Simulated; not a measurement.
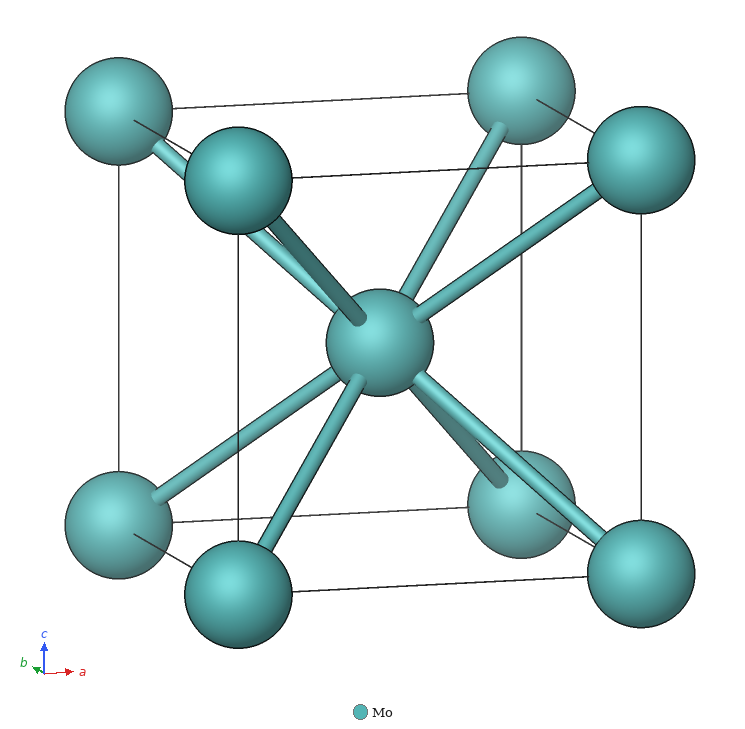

Crystal structure, ball-and-stick style, seen slightly off an axis. Atoms at the boundary of the conventional unit cell (the box) are drawn once for each face, edge or corner they touch.

Cell constants: a = 3.141 Å, b = 3.141 Å, c = 3.141 Å, α = 90.00°, β = 90.00°, γ = 90.00°.

Bond cut-offs: Mo–Mo up to 3.05 Å (cut-off distances).

Question: How many atoms are there in one cell?

Answer: 2 (molybdenum), counting shared atoms by their share.

Question: What are the crystal system and the lattice centring?

Answer: Body-centred cubic.

Question: Name the structure type.

Answer: Body-centred cubic (W type).

Question: Describe the connectivity.

Answer: The bonds build a three-dimensional framework.

Provenance: the standard structure of this element. The cell was then set to another volume. The program was used for an electronic-structure calculation on it.

Run time: a run of the r2SCAN single point behind this took 3.4 s on 2 threads (processor not recorded). The program was a development build.
